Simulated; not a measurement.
Al48O73: several calculations on one system

**1. Relaxation**

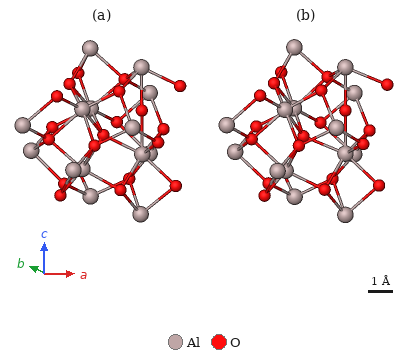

The structure of a defect cell of composition Al$_{48}$O$_{73}$ before (left) and after (right) a relaxation, at one scale.

Style: ball-and-stick. Shown: the atoms within 4.2 Å of the atom that moves most (axes of the cell of the calculation (origin shifted)), slightly off an axis.

The calculation used an electronic-structure code, DFT, PBEsol, PAW, plane waves. Set-up: plane-wave cutoff 420 eV; k-point mesh 1 × 1 × 1; mesh shifted by (0.25, 0.25, 0.25); collinear spin; atoms relaxed in a fixed cell; force threshold 0.03 eV/Å; at most 80 steps.

**Describe what moved and what it gained.**

The atom that moves furthest is an O atom (0.19 Å along [−3 1 −1]). Largest moves by element: O 0.19 Å, Al 0.09 Å. The cell doesn't change. Among the contacts that change: Al–O 1.821 → 1.952 Å, Al–O 1.863 → 1.984 Å, Al–O 1.847 → 1.951 Å, Al–O 1.942 → 1.859 Å. Bond angles that change, for instance: Al–O–Al 132.2° → 140.6°, O–Al–O 90.4° → 98.7°, Al–O–Al 132.8° → 125.2°. After 4 geometry steps the energy has fallen by 3.060 eV per cell of the calculation. The largest force component goes from 3.2 to 0.0096 eV/Å.

**2. Defect**

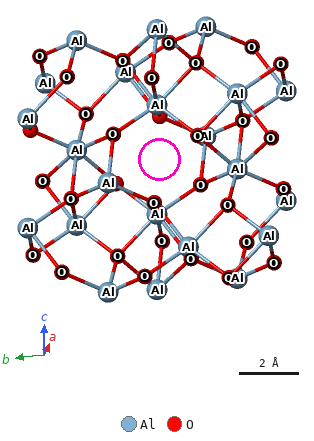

Perfect Al2O3. The picture is a ball-and-stick view of the atoms within 5.4 Å of one point, in a slice 5.0 Å thick across the line of sight, seen from a free direction.

Theory: DFT, PBEsol, PAW, plane waves. Settings: plane-wave cutoff 420 eV; k-point mesh 1 × 1 × 1; mesh shifted by (0.25, 0.25, 0.25); collinear spin. Fermi-Dirac smearing of 0.01 eV. The axes drawn are those of the host's conventional cell.

An extra oxygen atom is put between the host's atoms (an interstitial) at the ringed place, in charge state 0. The supercell has 120 sites, and the atoms are relaxed at the host's cell.

> How do the neighbours respond?

The O atom starts at a place that has, in the undisturbed host, about 6 O at 1.93 to 2.04 Å, 2 Al at 1.93 Å around it and ends with 2 Al at 1.89 Å, 6 O at 2.15 Å. Of the host's atoms, an oxygen atom moves furthest from its site, by 0.17 Å. The O atom itself moves about 0.05 Å from where it was put, the exact value depending on how a shift of the host is counted. The cell's net moment is 2.00 μB.

The relaxed defect, seen from the same direction:

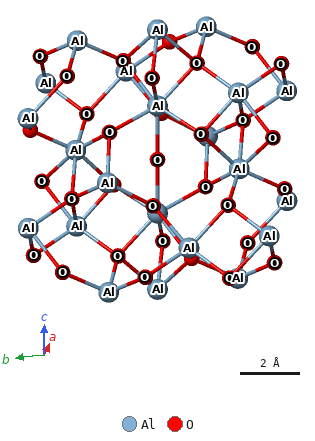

**3. Defect**

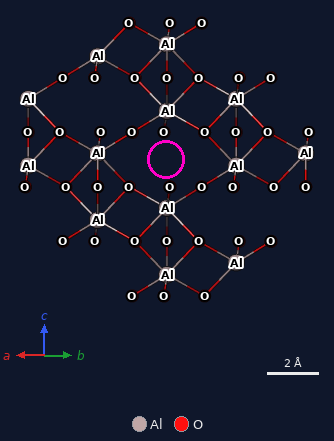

Perfect Al$_{2}$O$_{3}$. Style: ball-and-stick. Shown: the atoms within 6.0 Å of one point, in a slice 4.2 Å thick across the line of sight, along [110].

Theory: DFT, PBEsol, PAW, plane waves. Settings: plane-wave cutoff 420 eV; k-point mesh 1 × 1 × 1; mesh shifted by (0.25, 0.25, 0.25); collinear spin. Fermi-Dirac smearing of 0.01 eV. The axes drawn are those of the host's conventional cell.

An extra oxygen atom is put between the host's atoms (an interstitial) at the ringed place, in charge state 0. The supercell has 120 sites, and the atoms are relaxed at the host's cell.

### Predict the relaxed surroundings of the defect.

The O atom starts at a place that has, in the undisturbed host, about 6 O at 1.93 to 2.04 Å, 2 Al at 1.93 Å around it and ends with 2 Al at 1.89 Å, 6 O at 2.15 Å. Of the host's atoms, an oxygen atom moves furthest from its site, by 0.17 Å. The O atom itself moves about 0.05 Å from where it was put, the exact value depending on how a shift of the host is counted. The cell's net moment is 2.00 μB.

The relaxed defect, seen from the same direction:

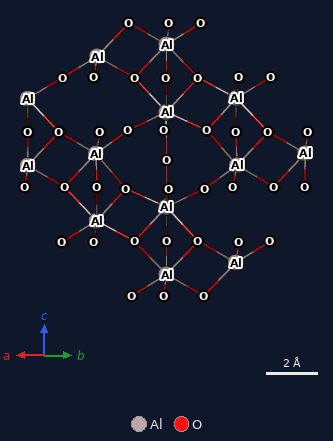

Of two timed runs behind this (PBEsol relaxation; inputs of 121 atoms), the shorter took 6.5 s of wall time and the longer 6.6 s, on one NVIDIA GB200 GPU, with 8 threads of Arm Neoverse V2. Launch command: `dft run in.yaml --threads 8 --pin off --max-ram 118750MiB --runs-dir r --events-out ev --progress --plain --backend cuda --devices 0, --max-vram 170GiB`. The machines were shared with other jobs. The program was a development build.
